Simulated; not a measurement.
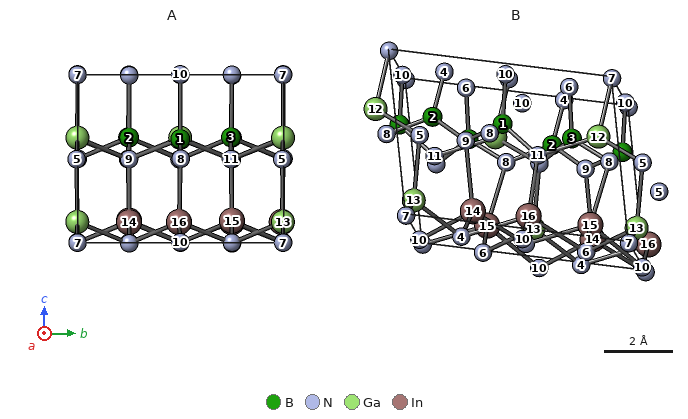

Two geometries of a crystal of In3Ga2B3N8 (a generated structure, set up in P1) (coarse preliminary run), drawn at one scale. One is the start of a relaxation, the other its converged end. The picture is a ball-and-stick view of the conventional cell (2 times the calculation's cell) (origin shifted), seen along the a axis. Lengths and directions refer to the drawn axes.

Computed with DFT PBE, scalar-relativistic, plane waves, PAW. Set-up: plane-wave cutoff 420 eV; k-point mesh 3 × 3 × 3; occupations gaussian; smearing width 0.1 eV; no spin polarisation; cell and atoms relaxed; force threshold 0.04 eV/Å; at most 50 steps.

### Which one is relaxed?

Structure B is the relaxed one. Case: elements placed on the zinc blende lattice with like neighbours. After 27 accepted moves (30 points after the start) the energy has fallen by 1067 meV per atom. Largest force component: 9.6 eV/Å at the start, 0.019 eV/Å at the end. The pressure goes from 46.61 to 0.01 GPa. At 3 points the geometry stayed and the basis and grid were re-selected for the new cell (energy shift of 24.2 meV per atom at most each time). The atom that moves furthest relative to the cell is N8 (1.62 Å along [3 −1 1]). By element the largest moves are N 1.62 Å, B 1.04 Å, Ga 0.80 Å, In 0.66 Å. The volume changes by +22.6 %, with a 10.536 → 11.775 Å (+11.8 %), b 6.083 → 6.650 Å (+9.3 %), c 6.083 → 6.026 Å (−0.9 %), α 90.0° → 99.0°, β 125.3° → 121.2°, γ 90.0° → 95.3°. Among the contacts that change: B2–N5 1.864 → 4.024 Å, B1–N8 1.834 → 3.840 Å, B3–N11 1.850 → 3.670 Å, N8–In16 1.873 → 3.436 Å. New bonds form: N11–In16 (3.58 → 2.15 Å), N8–In15 (3.56 → 2.15 Å). Bonds break: B1–N8 (1.83 → 3.84 Å), B2–N5 (1.86 → 4.02 Å), B3–N11 (1.85 → 3.67 Å), N11–In15 (1.82 → 3.18 Å). Bond angles that change, for instance: B2–N4–In14 110.8° → 134.5°, B1–N9–B2 109.2° → 132.0°, In14–N4–In16 109.8° → 88.7°. The space group stays P1 (No. 1).

The PBE cell relaxation behind this (16 atoms in its input) took 3.3 min on 4 threads of Intel Xeon at 2.7 GHz, with a peak memory of 0.82 GiB. Command: `dft run input.yaml --threads 4 --pin off --max-ram 9216MiB --backend cpu --events-out ev --progress --plain --runs-dir out`. The host was shared, so the time is rough. The program was a development build.
